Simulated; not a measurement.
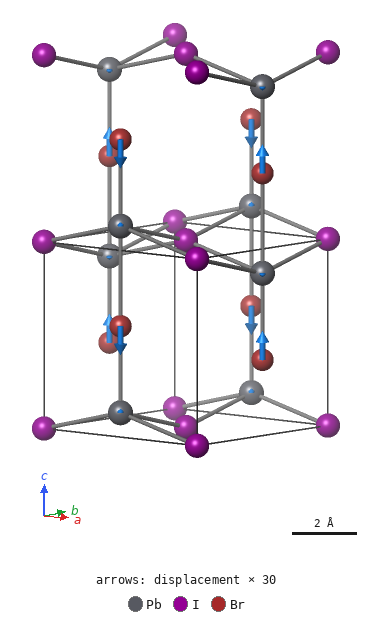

A relaxation of crystalline PbIBr (built on the LiBeP-129 type type). The starting structure is drawn; blue arrows show the displacements (the part carried along by the change of the cell is left out), 30 times their true length.

The picture is a ball-and-stick view of the cell of the calculation, repeated 1 × 1 × 2 with one cell outlined, seen from a free direction.

Method: DFT, r2SCAN+rVV10, plane waves, PAW. Settings: plane-wave cutoff 500 eV; k-point mesh 4 × 4 × 4; occupations fermi dirac; smearing width 0.03 eV; no spin polarisation; cell and atoms relaxed; force threshold 0.01 eV/Å; at most 120 steps.

**What did the optimiser do to the structure, and how much energy did it gain?**

The largest moves relative to the cell, 0.031 Å, are those of Br atoms. Largest moves by element: Br 0.031 Å, Pb 0.004 Å. I stays in place. The drawn cell changes as follows: a = b 6.337 → 6.372 Å (+0.6 %), c 5.927 → 5.981 Å (+0.9 %); the volume changes by +2.0 %. Some distances before and after: Br–Pb 3.177 → 3.241 Å, I–Pb 3.261 → 3.281 Å, Br–Pb 2.750 → 2.739 Å. The space group stays P4/nmm (No. 129). Over 4 accepted moves (5 points after the start) the energy falls by 1.3 meV per atom. Largest force component: 0.023 eV/Å at the start, 0.0014 eV/Å at the end. The pressure goes from 0.48 to 0.01 GPa. The SCF was repeated once at an unchanged geometry on a basis and grid sized afresh for the cell, which shifted the energy by 0.1 meV per atom at most. The run took 2 min on 2 threads of Arm Neoverse V1 (shared host), peak memory 1.3 GiB.
